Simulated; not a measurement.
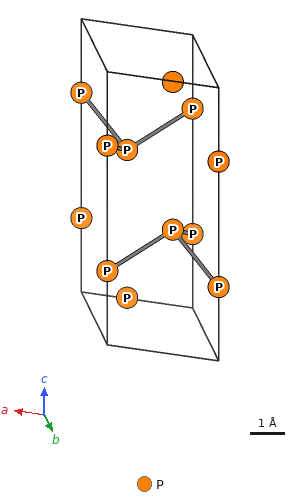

Phonons of solid P (a generated structure), space group R-3m (No. 166), at the zone centre. The picture is a ball-and-stick view of the conventional cell (3 times the calculation's cell), seen from a free direction. Lengths and directions refer to the drawn axes.

These are results of DFT PBE, scalar-relativistic, plane waves, PAW, not measurements. Set-up: plane-wave cutoff 420 eV; k-point mesh 18 × 18 × 18; occupations fermi dirac; smearing width 0.15 eV; no spin polarisation.

The frequencies depend somewhat on the k-mesh and the smearing.

Q: Which optical modes does it have, at what frequencies, and is it stable there?

A: The calculation's cell holds 2 atoms, so there are 3 optical modes, in 2 levels. The optical modes span E_g + A₁g. No level is unstable.

```csv
level,symmetry,frequency (cm⁻¹),activity
1,E_g,263,Raman-active
2,A₁g,373,Raman-active
```

The displacement patterns (one member of each degenerate set):

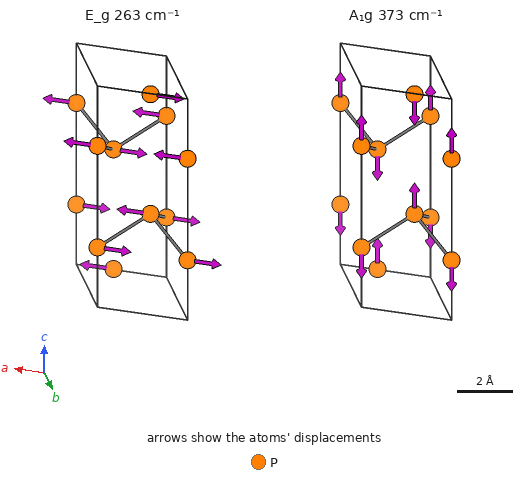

Run time: the PBE phonon run behind this needed 2.1 min (wall time) on one thread of Arm Neoverse V1, with a peak memory of 1.5 GiB. Launch command: `dft run input.yaml --threads 1 --pin off --max-ram 2560MiB --backend cpu --events-out ev --progress --plain --runs-dir out`. The host was shared, so the time is rough. The program was a development build.
